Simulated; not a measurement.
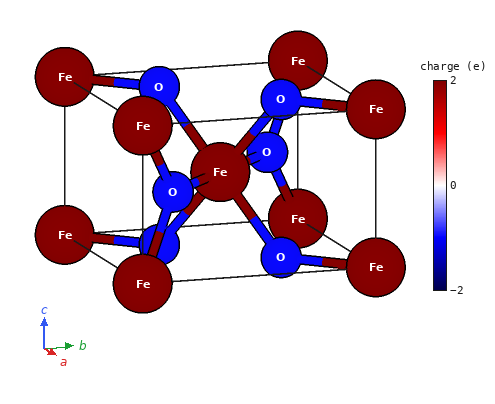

Drawn in the ball-and-stick manner and seen slightly off an axis. The lines enclose the simulation cell; boundary atoms appear with their images. The atoms of this FeO2 cell are coloured by their Bader charge.

Theory: DFT, PAW plane waves, PBEsol+U. Numerical settings: plane-wave cutoff 420 eV, a 5×5×8 k-point grid, Fermi-Dirac smearing of 0.1 eV, U_eff = 5.85 eV on Fe d, collinear spins. The state is ferromagnetic.

**Who donates electrons here and who accepts them?**

Most positive: Fe; most negative: O. Charges: about Fe +1.9 e; O -1.0 e.

The geometry is that of a generated cell, made by putting these elements into a known structure type (the compound may or may not exist in this form), without relaxation. It was run through an electronic-structure code as a DFT input.

At this level of theory the cell isn't at rest (stretched, at -9 GPa), so its distances can differ from those at equilibrium, the more so the softer the solid, and its magnetic state may change on relaxation.

Cost: the run behind this (6 atoms in its input) took 55 s on one thread (processor not recorded). The program was a development build.
